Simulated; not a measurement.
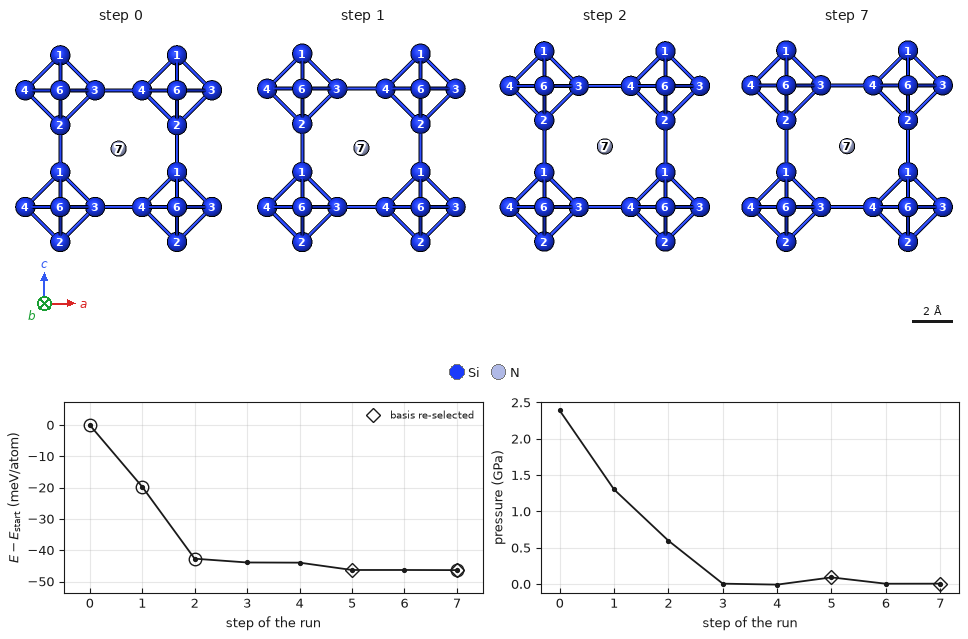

Frames of a relaxation of a crystal of Si6N (a generated structure, set up in Pm-3m), marked on the history of the run. Style: ball-and-stick. Shown: the cell of the calculation, along the b axis.

Level of theory: DFT PBE, scalar-relativistic, plane waves, PAW.

Input file:
```yaml
crystal:
  lattice:
    - [5.8379580159, 0.0, 0.0]
    - [0.0, 5.8379580159, 0.0]
    - [0.0, 0.0, 5.8379580159]
  atoms:
    - { symbol: Si, position: [0.0, 0.0, 0.2990588395] }
    - { symbol: Si, position: [0.0, 0.0, 0.7009411605] }
    - { symbol: Si, position: [0.2990588395, 0.0, 0.0] }
    - { symbol: Si, position: [0.7009411605, 0.0, 0.0] }
    - { symbol: Si, position: [0.0, 0.2990588395, 0.0] }
    - { symbol: Si, position: [0.0, 0.7009411605, 0.0] }
    - { symbol: "N", position: [0.5, 0.5, 0.5], spin: 3.02 }
basis:
  ecutwfc: 420
kpoints:
  mp_grid: { grid: [6, 6, 6] }
hamiltonian:
  xc: pbe
scf:
  occupations: { method: gaussian, width: 0.1 }
output:
  forces: true
  stress: true
  eigenvalues: true
  populations: true
magnetization:
  spin_polarized: true
relax:
  adjacent_minimum: "off"
  f_tol: 0.01
  max_steps: 80
  cell: { stress_tol: 0.05 }
```

Launched with:
```bash
dft run input.yaml --threads 1 --pin off --max-ram 2560MiB --backend cpu --events-out ev --progress --plain --runs-dir out
```

What happens along the run?

Answer. After 5 accepted moves (7 points after the start) the energy has fallen by 46.4 meV per atom. The largest force component goes from 0.54 to 0.0002 eV/Å. Pressure: 2.39 GPa at the start and 0.01 GPa at the end. At 2 points the geometry stayed and the basis and grid were re-selected for the new cell (energy shift of 2.3 meV per atom at most each time). The largest moves relative to the cell, 0.080 Å, are those of Si1, Si2, Si3, Si4, Si5 and Si6. Si2 goes along +c. N stays in place. The drawn cell changes as follows: a = b = c 5.838 → 6.086 Å (+4.2 %); the volume changes by +13.3 %. Some distances before and after: Si1–Si2 2.346 → 2.605 Å, Si1–Si3 2.469 → 2.461 Å. The space group stays Pm-3m (No. 221). Cost: 4.9 min on 1 thread of Intel(R) Xeon(R) Processor @ 2.50GHz (Skylake/Cascade Lake), with other jobs on the host, peak memory 0.59 GiB. Energy changes below include the shifts from bases selected anew. From step 0 to 1: Si atoms move most (0.02 Å), volume +4.0 %, energy −19.7 meV per atom. From step 1 to 2: Si atoms move most (0.07 Å), volume +7.5 %, energy −23.0 meV per atom. From step 2 to 7: volume +1.3 %, energy −3.7 meV per atom.

Limits of the set-up: without a dispersion correction the spacing of layers or molecules that only dispersion holds together is unreliable.
